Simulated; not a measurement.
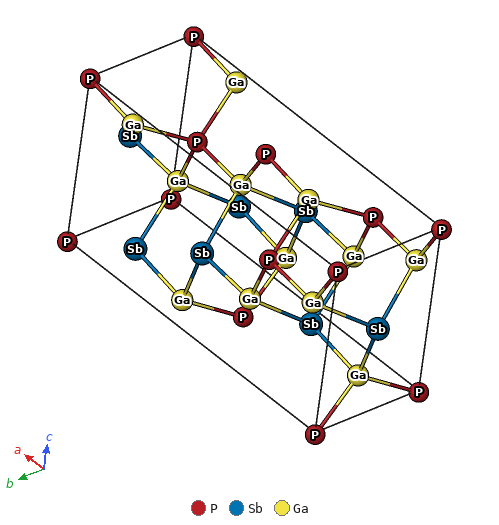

We look at a ball-and-stick model of the crystal from a general direction. The parallelepiped is the conventional unit cell.

Ga$_{2}$SbP, space group Cm (No. 8), a = 13.53 Å, b = 4.09 Å, c = 7.10 Å, α = 90.00°, β = 100.05°, γ = 90.00°.

Calculation details: difference of finished runs, DFT, PBE0, plane waves, PAW; a 420 eV plane-wave basis.

> Metal or not?

A semiconductor at this level, with a gap of 1.71 eV.

Source of the structure: a structure type filled with these elements by a generator (whether the compound takes this form wasn't checked). Earlier steps of the study, as a rule a relaxation of our own, may have changed the cell and positions, so they can lie some per cent off the listed ones. The program was used for an electronic-structure calculation on it.
